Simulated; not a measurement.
SiP (P6_3/mmc, No. 194): the geometry relaxed with the program, DFT PBE, scalar-relativistic, plane waves, PAW; the starting structure was generated, so it need not be a known form of this composition.

```cif
data_structure
_symmetry_space_group_name_H-M 'P6_3/mmc'
_symmetry_Int_Tables_number 194
_cell_length_a 4.1230
_cell_length_b 4.1230
_cell_length_c 4.9146
_cell_angle_alpha 90.000
_cell_angle_beta 90.000
_cell_angle_gamma 120.000
_cell_volume 72.35
loop_
_atom_site_label
_atom_site_type_symbol
_atom_site_symmetry_multiplicity
_atom_site_Wyckoff_symbol
_atom_site_fract_x
_atom_site_fract_y
_atom_site_fract_z
_atom_site_occupancy
Si1 Si 2 d 0.33333 0.66667 0.75000 1
P1 P 2 c 0.33333 0.66667 0.25000 1
```

What will a projected-potential map along [201] show? Computed as the sum of neutral-atom potentials (tabulated electron scattering factors, B = 0.8 Å²) projected along the beam and smoothed by 0.25 Å; brighter is more positive. The display is stretched by a gamma of 0.7; percentages refer to the linear signal.

The columns repeat on a centred rectangular net of 2.11 × 7.14 Å (plane group c2mm). All columns are alike (P + Si). The shortest distance between visible columns is 1.59 Å in projection. Along the beam the structure repeats every 9.60 Å.

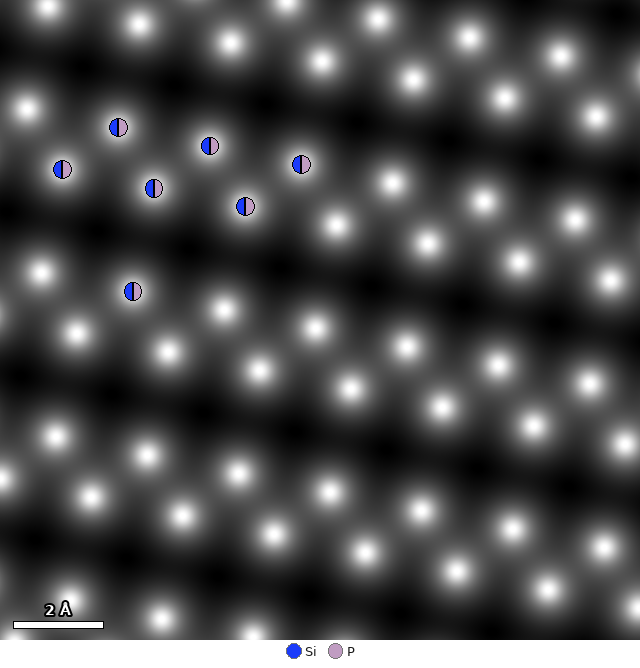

The simulated image, with the columns of the model marked in one corner.

The PBE cell relaxation behind this (4 atoms in its input) needed 1.7 min of wall time on one thread of Intel Xeon Platinum 8488C (Sapphire Rapids), with a peak memory of 0.48 GiB. Command: `dft run input.yaml --threads 1 --pin off --max-ram 2560MiB --backend cpu --events-out ev --progress --plain --runs-dir out`. The host was shared with other jobs. The program was a development build.
